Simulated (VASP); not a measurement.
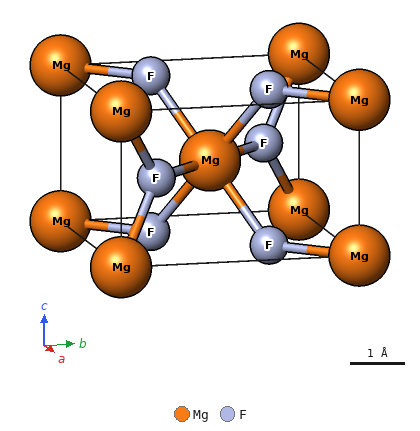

**Figure 1.** The structure as given in the input (ball-and-stick view of the cell of the calculation, seen slightly off an axis). An atom can appear more than once, as a periodic image. Near neighbours in the periodic cell (some may lie outside the picture): Mg has 6 F at 1.97 to 1.98 Å; F has 3 Mg at 1.97 to 1.98 Å.

# Run report: MgF₂, single-point calculation

The run: single-point calculation of MgF₂ (P4₂/mnm, 6 atoms in the cell). Method and program: DFT, plane waves, PAW, settings varied from a PBE run (VASP 6.6.1).

The structure was built on a prototype by a generator. The geometry comes from this level: r2SCAN (a point of a series of strains).

### INCAR
```
ENCUT = 520.000000
SIGMA = 0.020000
EDIFF = 1.00e-07
PREC = Accurate
IBRION = -1
ISIF = 2
ISMEAR = -1
NBANDS = 25
NELM = 120
NSW = 0
LASPH = .TRUE.
LCHARG = .FALSE.
LWAVE = .FALSE.
LREAL = .FALSE.
GGA = PE
ISPIN = 2
MAGMOM = -0.5 0.5 0.5 -0.5 -0.5 0.5
ISYM = 1
```

### KPOINTS
```
KPOINTS created by Atomic Simulation Environment
0
Gamma
6 6 8
0 0 0
```

### POSCAR
```
Mg F
 1.0000000000000000
     4.6220159945999999    0.0000000000000000    0.0000000000000000
     0.0000000000000000    4.6220159945999999    0.0000000000000000
     0.0000000000000000    0.0000000000000000    2.9851895244000000
 Mg  F
   2   4
Cartesian
  0.0000000000000000 -0.0000000000000000  0.0000000000000000
  2.3110079972999999  2.3110079972999999  1.4925947622000000
  1.3958084988349020  1.3958084988349020  0.0000000000000000
  0.9151994984650982  3.7068164961349019  1.4925947622000000
  3.7068164961349019  0.9151994984650982  1.4925947622000000
  3.2262074957650979  3.2262074957650979  0.0000000000000000
```

Machine: 1 CPU thread, shared host.

Run as:
```bash
mpirun -np 1 vasp_std
```

### OSZICAR
```
N       E                     dE             d eps       ncg     rms          rms(c)
DAV:   1     0.163260908119E+03    0.16326E+03   -0.17922E+04  5312   0.120E+03
DAV:   2    -0.258666094927E+02   -0.18913E+03   -0.18289E+03  6169   0.288E+02
DAV:   3    -0.335291617176E+02   -0.76626E+01   -0.76417E+01  6217   0.556E+01
DAV:   4    -0.335696008856E+02   -0.40439E-01   -0.40435E-01  5690   0.460E+00
DAV:   5    -0.335697984830E+02   -0.19760E-03   -0.19759E-03  6158   0.313E-01    0.124E+01
DAV:   6    -0.313613295366E+02    0.22085E+01   -0.81253E+00  5755   0.216E+01    0.348E+00
DAV:   7    -0.314135668464E+02   -0.52237E-01   -0.15967E-01  5338   0.301E+00    0.201E+00
DAV:   8    -0.314349418427E+02   -0.21375E-01   -0.25461E-02  5457   0.140E+00    0.950E-01
DAV:   9    -0.314480967210E+02   -0.13155E-01   -0.14896E-02  5285   0.109E+00    0.209E-01
DAV:  10    -0.314489376845E+02   -0.84096E-03   -0.38958E-04  6430   0.188E-01    0.753E-02
DAV:  11    -0.314491923175E+02   -0.25463E-03   -0.14812E-04  5321   0.882E-02    0.364E-02
DAV:  12    -0.314492904469E+02   -0.98129E-04   -0.82698E-05  5265   0.673E-02    0.102E-02
DAV:  13    -0.314492904899E+02   -0.43013E-07   -0.36007E-06  6334   0.160E-02    0.240E-03
DAV:  14    -0.314492906455E+02   -0.15560E-06   -0.47896E-07  5345   0.580E-03    0.155E-03
DAV:  15    -0.314492906958E+02   -0.50322E-07   -0.30305E-07  5361   0.409E-03
   1 F= -.31449291E+02 E0= -.31449291E+02  d E =-.207019E-11  mag=    -0.0000
```

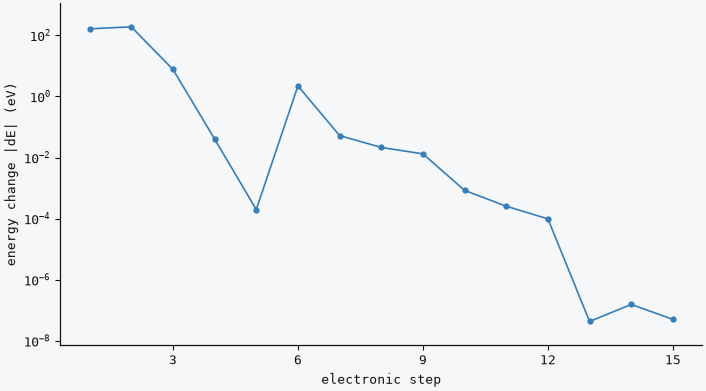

**Figure 2.** Convergence of the self-consistent field: energy change |dE| against the electronic step. It takes 15 electronic steps. The density is held fixed in the first few steps, and dE rises again when its update begins.

### Parts of OUTCAR
```
k-points           NKPTS =     50   k-points in BZ     NKDIM =     50   number of bands    NBANDS=     25

   NELECT =      32.0000    total number of electrons

   dimension x,y,z NGX =    36 NGY =   36 NGZ =   24
   dimension x,y,z NGXF=    72 NGYF=   72 NGZF=   48

  energy-cutoff  :      520.00
  volume of cell :       63.77
      direct lattice vectors                 reciprocal lattice vectors
     4.622015995  0.000000000  0.000000000     0.216355807  0.000000000  0.000000000
     0.000000000  4.622015995  0.000000000     0.000000000  0.216355807  0.000000000
     0.000000000  0.000000000  2.985189524     0.000000000  0.000000000  0.334987106

 k-points in reciprocal lattice and weights: KPOINTS created by Atomic Simulation Env
   0.00000000  0.00000000  0.00000000       0.003
   0.16666667  0.00000000  0.00000000       0.014
   0.33333333  0.00000000  0.00000000       0.014
   0.50000000  0.00000000  0.00000000       0.007
   0.16666667  0.16666667  0.00000000       0.014
   0.33333333  0.16666667  0.00000000       0.028
   0.50000000  0.16666667  0.00000000       0.014
   0.33333333  0.33333333  0.00000000       0.014
   0.50000000  0.33333333  0.00000000       0.014
   0.50000000  0.50000000  0.00000000       0.003
   0.00000000  0.00000000  0.12500000       0.007
   0.16666667  0.00000000  0.12500000       0.028
   0.33333333  0.00000000  0.12500000       0.028
   0.50000000  0.00000000  0.12500000       0.014
   0.16666667  0.16666667  0.12500000       0.028
   0.33333333  0.16666667  0.12500000       0.056
   0.50000000  0.16666667  0.12500000       0.028
   0.33333333  0.33333333  0.12500000       0.028
   0.50000000  0.33333333  0.12500000       0.028
   0.50000000  0.50000000  0.12500000       0.007
   0.00000000  0.00000000  0.25000000       0.007
   0.16666667  0.00000000  0.25000000       0.028
   0.33333333  0.00000000  0.25000000       0.028
   0.50000000  0.00000000  0.25000000       0.014
   0.16666667  0.16666667  0.25000000       0.028
   0.33333333  0.16666667  0.25000000       0.056
   0.50000000  0.16666667  0.25000000       0.028
   0.33333333  0.33333333  0.25000000       0.028
   0.50000000  0.33333333  0.25000000       0.028
   0.50000000  0.50000000  0.25000000       0.007
   0.00000000  0.00000000  0.37500000       0.007
   0.16666667  0.00000000  0.37500000       0.028
   0.33333333  0.00000000  0.37500000       0.028
   0.50000000  0.00000000  0.37500000       0.014
   0.16666667  0.16666667  0.37500000       0.028
   0.33333333  0.16666667  0.37500000       0.056
   0.50000000  0.16666667  0.37500000       0.028
   0.33333333  0.33333333  0.37500000       0.028
   0.50000000  0.33333333  0.37500000       0.028
   0.50000000  0.50000000  0.37500000       0.007
   0.00000000  0.00000000  0.50000000       0.003
   0.16666667  0.00000000  0.50000000       0.014
   0.33333333  0.00000000  0.50000000       0.014
   0.50000000  0.00000000  0.50000000       0.007
   0.16666667  0.16666667  0.50000000       0.014
   0.33333333  0.16666667  0.50000000       0.028
   0.50000000  0.16666667  0.50000000       0.014
   0.33333333  0.33333333  0.50000000       0.014
   0.50000000  0.33333333  0.50000000       0.014
   0.50000000  0.50000000  0.50000000       0.003

 E-fermi :  -0.6447

 k-point     1 :       0.0000    0.0000    0.0000
  band No.  band energies     occupation
      1     -21.9146      1.00000
      2     -21.0902      1.00000
      3     -21.0902      1.00000
      4     -20.9750      1.00000
      5      -5.2712      1.00000
      6      -3.6855      1.00000
      7      -3.2819      1.00000
      8      -3.2819      1.00000
      9      -2.9791      1.00000
     10      -2.9261      1.00000
     11      -2.2859      1.00000
     12      -2.2858      1.00000
     13      -1.7766      1.00000
     14      -1.4201      1.00000
     15      -1.4201      1.00000
     16      -1.0710      1.00000
     17       6.2126      0.00000
     18      11.3857      0.00000
     19      11.3858      0.00000
     20      13.0188      0.00000
     21      13.5280      0.00000
     22      14.8095      0.00000
     23      14.8683      0.00000
     24      17.6424      0.00000
     25      17.6424      0.00000

 k-point     2 :       0.1667    0.0000    0.0000
  band No.  band energies     occupation
      1     -21.8688      1.00000
      2     -21.1759      1.00000
      3     -21.0767      1.00000
      4     -20.9557      1.00000
      5      -5.1657      1.00000
      6      -3.6441      1.00000
      7      -3.6088      1.00000
      8      -3.1254      1.00000
      9      -2.8861      1.00000
     10      -2.7326      1.00000
     11      -2.3321      1.00000
     12      -2.2527      1.00000
     13      -1.8116      1.00000
     14      -1.6686      1.00000
     15      -1.4396      1.00000
     16      -1.1424      1.00000
     17       6.5611      0.00000
     18      10.8863      0.00000
     19      11.5671      0.00000
     20      13.1081      0.00000
     21      13.8225      0.00000
     22      14.8015      0.00000
     23      15.0065      0.00000
     24      17.3671      0.00000
     25      17.7104      0.00000

 k-point     3 :       0.3333    0.0000    0.0000
  band No.  band energies     occupation
      1     -21.7399      1.00000
      2     -21.3509      1.00000
      3     -21.0403      1.00000
      4     -20.9598      1.00000
      5      -4.8867      1.00000
      6      -4.0680      1.00000
      7      -3.4096      1.00000
      8      -2.8010      1.00000
      9      -2.7750      1.00000
     10      -2.5247      1.00000
     11      -2.4556      1.00000
     12      -2.2531      1.00000
     13      -2.1614      1.00000
     14      -1.9066      1.00000
     15      -1.4795      1.00000
     16      -1.3208      1.00000
     17       7.4578      0.00000
     18       9.8413      0.00000
     19      12.0647      0.00000
     20      13.0866      0.00000
     21      14.2865      0.00000
     22      14.6719      0.00000
     23      15.7029      0.00000
     24      17.0057      0.00000
     25      17.4741      0.00000

 k-point     4 :       0.5000    0.0000    0.0000
  band No.  band energies     occupation
      1     -21.5541      1.00000
      2     -21.5541      1.00000
      3     -20.9948      1.00000
      4     -20.9948      1.00000
      5      -4.5061      1.00000
      6      -4.5061      1.00000
      7      -2.9194      1.00000
      8      -2.9194      1.00000
      9      -2.6184      1.00000
     10      -2.6184      1.00000
     11      -2.5294      1.00000
     12      -2.5294      1.00000
     13      -2.0350      1.00000
     14      -2.0350      1.00000
     15      -1.4674      1.00000
     16      -1.4674      1.00000
     17       8.6287      0.00000
     18       8.6287      0.00000
     19      12.6880      0.00000
     20      12.6880      0.00000
     21      14.5405      0.00000
     22      14.5405      0.00000
     23      16.6898      0.00000
     24      16.6898      0.00000
     25      17.4925      0.00000

 k-point     5 :       0.1667    0.1667    0.0000
  band No.  band energies     occupation
      1     -21.8251      1.00000
      2     -21.2021      1.00000
      3     -21.1042      1.00000
      4     -20.9530      1.00000
      5      -5.0663      1.00000
      6      -3.7240      1.00000
      7      -3.6277      1.00000
      8      -3.0522      1.00000
      9      -2.8465      1.00000
     10      -2.5989      1.00000
     11      -2.2986      1.00000
     12      -2.2981      1.00000
     13      -1.8475      1.00000
     14      -1.8438      1.00000
     15      -1.5027      1.00000
     16      -1.2086      1.00000
     17       6.8851      0.00000
     18      11.0550      0.00000
     19      11.0842      0.00000
     20      13.1622      0.00000
     21      14.1529      0.00000
     22      14.6949      0.00000
     23      15.1637      0.00000
     24      17.4717      0.00000
     25      17.5671      0.00000

 [... the levels of 44 k-points are left out ...]

 k-point    50 :       0.5000    0.5000    0.5000
  band No.  band energies     occupation
      1     -21.2129      1.00000
      2     -21.2129      1.00000
      3     -21.0380      1.00000
      4     -21.0380      1.00000
      5      -4.9148      1.00000
      6      -4.9148      1.00000
      7      -4.1954      1.00000
      8      -4.1954      1.00000
      9      -2.5919      1.00000
     10      -2.5919      1.00000
     11      -2.5591      1.00000
     12      -2.5591      1.00000
     13      -1.7181      1.00000
     14      -1.7180      1.00000
     15      -1.5791      1.00000
     16      -1.5791      1.00000
     17      12.3930      0.00000
     18      12.3930      0.00000
     19      12.4338      0.00000
     20      12.4338      0.00000
     21      13.8516      0.00000
     22      13.8516      0.00000
     23      14.3707      0.00000
     24      14.3707      0.00000
     25      17.0285      0.00000

  Total        2.1668960      2.1668960      3.5332170     -0.0000000      0.0000000      0.0000000
  in kB       54.4394662     54.4394662     88.7658862     -0.0000000      0.0000000      0.0000000
  external PRESSURE =      65.8816062 kB  Pullay stress =       0.0000000 kB

 POSITION                                       TOTAL-FORCE (eV/Angst)
 -----------------------------------------------------------------------------------
      0.00000      0.00000      0.00000         0.000000      0.000000      0.000000
      2.31101      2.31101      1.49259         0.000000      0.000000      0.000000
      1.39581      1.39581      0.00000        -0.021930     -0.021930     -0.000000
      0.91520      3.70682      1.49259         0.021930     -0.021930     -0.000000
      3.70682      0.91520      1.49259        -0.021930      0.021930      0.000000
      3.22621      3.22621      0.00000         0.021930      0.021930      0.000000
 -----------------------------------------------------------------------------------
    total drift:                                0.000000      0.000000     -0.000000

  FREE ENERGIE OF THE ION-ELECTRON SYSTEM (eV)
  ---------------------------------------------------
  free  energy   TOTEN  =       -31.4492906958 eV

  energy  without entropy=      -31.4492906958  energy(sigma->0) =      -31.44929070
```

### Summary

```csv
quantity,value
outcome,converged
space group (tolerance 0.01 Å),P4₂/mnm (136)
electrons treated,32
free energy,−31.4493 eV
Fermi energy,−0.645 eV
pressure,6.59 GPa
largest force (length of the vector),0.031 eV/Å
wall time,2 min
peak memory,0.27 GiB
```

### Notes

Settings noted for this run: GGA = PE; METAGGA = null; ISPIN = 2; MAGMOM = -0.5 0.5 0.5 -0.5 -0.5 0.5; ISYM = 1. The cell is under a pressure of 6.6 GPa at this level, so it is not at its volume of zero pressure.

Hardware: one MPI rank of Intel Xeon Platinum 8488C. The machine was shared with other jobs.
